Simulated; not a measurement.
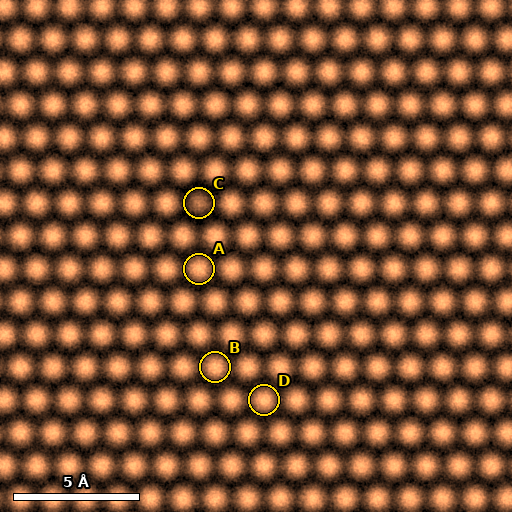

Z-contrast image of Pt (P6/mmm, No. 191) along [201]. Simulated incoherent Z contrast: every atom adds Z^1.7 spread by a probe of 0.82 Å full width; channelling and multiple scattering are left out. The probe carries 25 % of its weight in a tail 2.5 times as wide. The display is stretched by a gamma of 0.8; percentages refer to the linear signal. Shot noise was added.

The sample is 3 repeats (28.5 Å) thick. One point defect was put into the perfect crystal, without relaxing the atoms around it. Brightness is counted from the darkest point of the image. Host structure: the end point of a relaxation with DFT, revPBE, plane waves (420 eV) with PAW, scalar-relativistic; the starting structure was generated, so it need not be a known form of this composition.

Question: Which ringed column holds the defect, and does it scatter more or less than its equals?

Answer: C; it scatters less. The column holds 3 atoms (Pt) through the sample, and one Pt atom is missing, so its peak drops to about 55 % of that of its equals.

Timing: the revPBE relaxation behind this (3 atoms in its input) took 18 s of wall time on 2 threads of AMD EPYC 7R43 (Zen 3). The host was shared with other jobs. The program was a development build.
